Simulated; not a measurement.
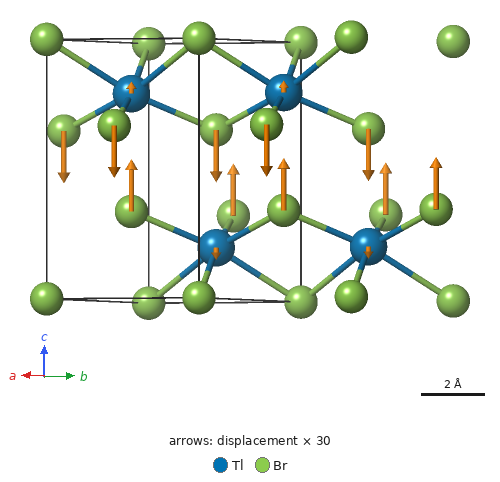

A relaxation of crystalline Tl$_{2}$Br$_{3}$ (built on the A-type sesquioxide_164 type). The starting structure is drawn; orange arrows show the displacements (the part carried along by the change of the cell is left out), 30 times their true length.

A ball-and-stick model of the cell of the calculation, repeated 1 × 2 × 1 with one cell outlined, seen from a free direction.

Case: A-type sesquioxide type (P-3m1, No. 164).

Computed with DFT r2SCAN, scalar-relativistic, plane waves, PAW. Settings: plane-wave cutoff 500 eV; k-point mesh 12 × 12 × 6; occupations gaussian; smearing width 0.1 eV; no spin polarisation; cell and atoms relaxed; force threshold 0.01 eV/Å; at most 80 steps.

Which element moves most?

Answer. Bromine: up to 0.056 Å, against 0.013 Å for thallium.

Describe the change and its energy.

Answer. Over 6 accepted moves (7 points after the start) the energy falls by 7.1 meV per cell of the calculation. The largest force component goes from 0.017 to 0.0008 eV/Å. Pressure: −0.20 GPa at the start and 0.00 GPa at the end. At 1 point the geometry stayed and the basis and grid were re-selected for the new cell (energy shift of 0.2 meV per cell of the calculation at most each time). The largest moves relative to the cell, 0.056 Å, are those of Br atoms. Largest moves by element: Br 0.056 Å, Tl 0.013 Å. The drawn cell changes as follows: a = b 4.939 → 4.811 Å (−2.6 %), c 8.263 → 8.730 Å (+5.7 %); the volume changes by +0.2 %. Near-neighbour distances that change, for instance: Br–Tl 3.317 → 3.297 Å, Br–Tl 3.064 → 3.048 Å. Among the angles between lasting bonds that change: Br–Tl–Br 107.4° → 104.2°, Tl–Br–Tl 107.4° → 104.2°. The space group stays P-3m1 (No. 164).

Limits of the set-up: an odd number of electrons was run without spin polarisation, which fails if the electron would localise; without a dispersion correction the spacing of layers or molecules that only dispersion holds together is unreliable.

Cost: the r2SCAN cell relaxation behind this (5 atoms in its input) took 9.9 min (wall time) on one thread of AMD EPYC 7R43 (Zen 3), with a peak memory of 1.2 GiB. Launch command: `dft run input.yaml --threads 1 --pin off --max-ram 2560MiB --backend cpu --events-out ev --progress --plain --runs-dir out`. The host was shared with other jobs. The program was a development build.
